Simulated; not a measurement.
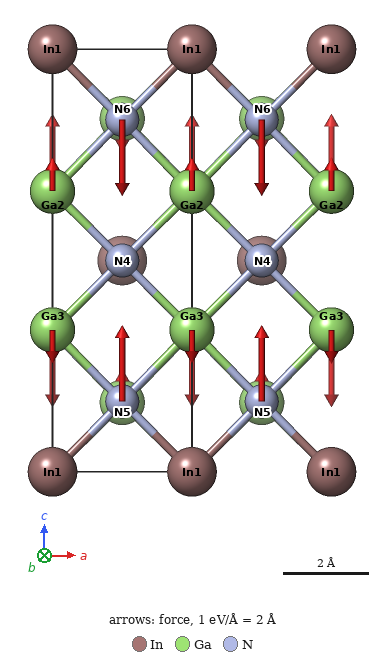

Starting geometry of a crystal of InGa2N3 (built on the NaPr2Se3-71 type type) with the computed forces as red arrows. A ball-and-stick model of the conventional cell (2 times the calculation's cell), repeated 2 × 1 × 1 with one cell outlined, seen along the b axis. Lengths and directions refer to the drawn axes.

All numbers below come from DFT, PBEsol, plane waves, PAW.

Input
```yaml
crystal:
  lattice:
    - [-1.65545109, 2.34420024, 5.01607089]
    - [1.65545109, -2.34420024, 5.01607089]
    - [1.65545109, 2.34420024, -5.01607089]
  atoms:
    - { symbol: In, position: [0.0, 0.0, 0.0] }
    - { symbol: Ga, position: [0.66414426, 0.66414426, 0.0] }
    - { symbol: Ga, position: [0.33585574, 0.33585574, 0.0] }
    - { symbol: "N", position: [0.5, 0.0, 0.5] }
    - { symbol: "N", position: [0.16675615, 0.66675615, 0.5] }
    - { symbol: "N", position: [0.83324385, 0.33324385, 0.5] }
kpoints:
  mp_grid: { grid: [8, 8, 8] }
hamiltonian:
  xc: pbesol
scf:
  occupations: { method: fermi_dirac, width: 0.03 }
relax:
  f_tol: 0.01
  cell: {}
  max_steps: 120
```

Run as
```bash
dft run input.yaml --threads 2 --pin off --max-ram 2211MiB --backend cpu --events-out ev --progress --plain --runs-dir out
```

Question: What follows when this structure is relaxed?

Answer: It isn't relaxed: the largest force vector, on N atoms, is 0.91 eV/Å. The atoms end up moving mostly along the starting forces (cosine between the two patterns 1.00). The largest moves relative to the cell, 0.13 Å, are those of N5 and N6. N6 goes along −c. Largest moves by element: N 0.13 Å, Ga 0.06 Å. In stays in place. Cell: a 3.311 → 3.076 Å (−7.1 %), b 4.688 → 4.411 Å (−5.9 %), c 10.032 → 9.295 Å (−7.3 %). Volume −19.0 %. Near-neighbour distances that change, for instance: Ga2–N6 2.370 → 2.067 Å, In1–N4 2.344 → 2.206 Å, Ga2–N5 2.344 → 2.208 Å, Ga2–N4 2.335 → 2.206 Å. Bond angles that change, for instance: Ga2–N6–Ga2 88.6° → 96.1°, N5–Ga3–N5 88.6° → 96.1°, In1–N6–Ga2 179.6° → 174.3°. The space group stays Immm (No. 71). Over 7 accepted moves (9 points after the start) the energy falls by 1.691 eV per cell of the calculation. The largest force component goes from 0.91 to 0.00097 eV/Å. The pressure goes from −25.00 to −0.01 GPa. At 2 points the geometry stayed and the basis and grid were re-selected for the new cell (energy shift of 20.6 meV per cell of the calculation at most each time). Cost: 64 s on 2 threads of Arm Neoverse V1 (shared host), peak memory 0.51 GiB.
